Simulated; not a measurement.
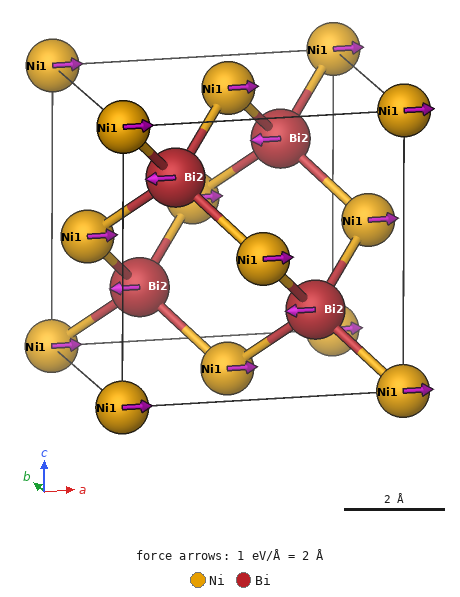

A changed version of solid NiBi (built on the zincblende type), with the computed forces as purple arrows. Besides, the cell is strained by +1.5 % along [0 1 −1], −1.5 % along [0 1 1], none along the third axis (volume 0.0 %). A ball-and-stick model of the conventional cell (4 times the calculation's cell), seen slightly off an axis. Lengths and directions refer to the drawn axes.

All numbers below come from DFT PBEsol, scalar-relativistic, plane waves, PAW. Settings: plane-wave cutoff 420 eV; k-point mesh 10 × 10 × 10; occupations gaussian; smearing width 0.05 eV; collinear spin.

### Where do the forces point?

The atoms keep their fractional coordinates. No relaxation follows. It costs 3.4 meV per atom. The pressure goes from −0.1 to 0.1 GPa. The principal stresses (compression positive) are 1.3 GPa along [0 1 1], 0.2 GPa along a, −1.3 GPa along [0 1 −1]. The largest forces, 0.32 eV/Å, act on Ni1 and Bi2; on Ni1 it points along +a. Some distances before and after: Bi–Ni 2.513 → 2.488 to 2.539 Å. The space group (tolerance 0.01 Å) goes from F-43m (No. 216) to Imm2 (No. 44).

Of two timed runs behind this (PBEsol single point; inputs of 2 atoms), the shorter needed 6.8 s of wall time and the longer 26 s, on 4 threads (processor not recorded). The program was a development build.
